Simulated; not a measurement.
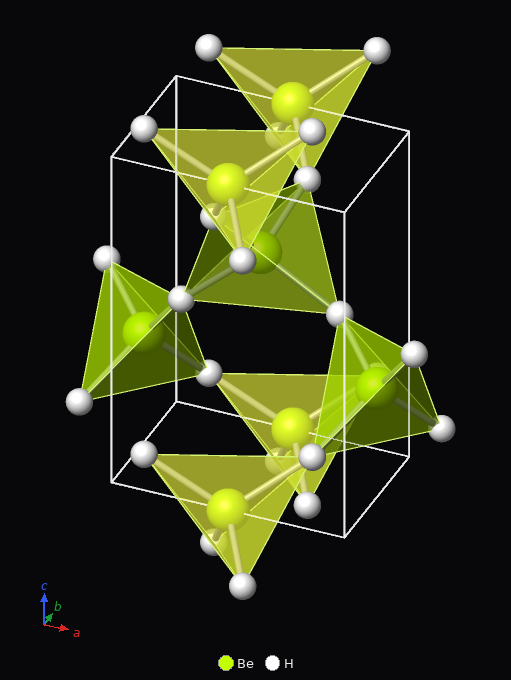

Polyhedral representation of a periodic structure, projected slightly off an axis. The lines enclose the conventional unit cell; boundary atoms appear with their images. Some neighbours outside the box are added. Cell: a = 4.38 Å, b = 4.38 Å, c = 4.72 Å, α = 90.00°, β = 90.00°, γ = 120.00°.

Provenance: a structure type filled with these elements by a generator (whether the compound takes this form wasn't checked). Earlier steps of the study may have refined or changed the cell and positions. It went into a calculation with the program.

Explain the picture.

The formula is BeH$_{2}$. The structure has P6_422 (No. 181) symmetry and a primitive hexagonal lattice. In the cell are 3 Be, 6 H, which makes 3 formula units. The polyhedra are BeH4 tetrahedra; they share corners. Each Be atom has four H in a distorted tetrahedral arrangement at about 1.4 Å around it. H bonds to two Be in a bent arrangement at about 1.4 Å. The bonds build a three-dimensional framework.

Theory: DFT r2SCAN, scalar-relativistic, plane waves, PAW. Numerical settings: a cutoff energy of 500 eV, k-point mesh 6×6×6, Gaussian smearing of 0.02 eV, no spin polarisation.

Metal or not?

An insulator at this level, with a gap of 6.46 eV, indirect.

What charge does Bader's analysis assign to each element?

Be +1.66 e; H -0.83 e.

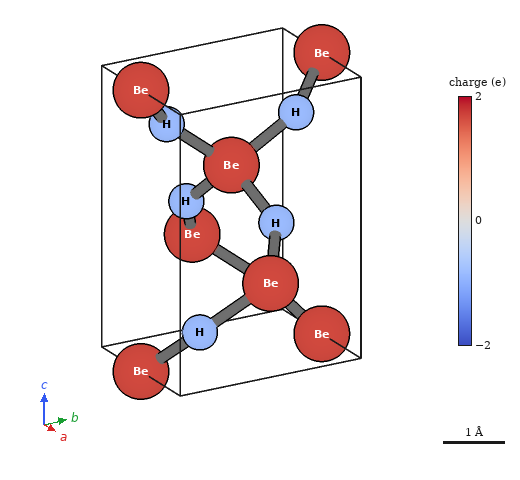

The atoms coloured by those charges. The run's cell of 9 atoms is drawn.

Does this geometry sit at a stationary point of the energy?

No. The largest force is 0.04 eV/Å, on H. The pressure is -0.9 GPa, so the cell would contract.

Timing: the r2SCAN single point behind this (9 atoms in its input) took 37 s (wall time) on 4 threads of Arm Neoverse V1, with a peak memory of 0.55 GiB. The command was `dft run input.yaml --threads 4 --pin off --max-ram 8192MiB --backend cpu --events-out ev --progress --plain --runs-dir out`. The host was shared with other jobs. The program was a development build.
